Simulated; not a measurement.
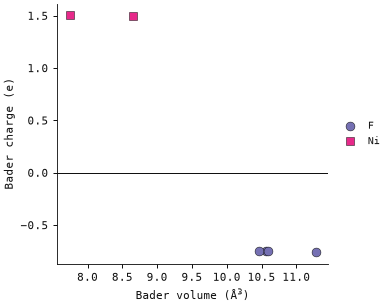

Bader charges of the atoms (positive: electrons lost), against the volumes of their basins.

The material is NiF$_{2}$, space group P1, 6 atoms in the cell, a distorted cell.

DFT with r2SCAN, PAW plane waves, Ueff = 2.92 eV on Ni d, spin-polarised, 4×4×6 k mesh.

**Which way does charge flow, and how much?**

The Bader charges are Ni +1.50 e and F −0.75 e. Electrons move from Ni to F, 3.0 e a cell.

**Which atoms take the most room?**

F has the largest basins, 10.7 Å³ on average, and Ni the smallest, 8.2 Å³.

This magnetic state lies 7 meV an atom above the lowest one found. The atoms aren't at rest in this cell (largest force 3.6 eV/Å), so the relaxed material can differ. The cell is at 26 GPa in this functional.

Cost: the run behind this (6 atoms in its input) took 88 s (wall time) on one thread (processor not recorded). The program was a development build.
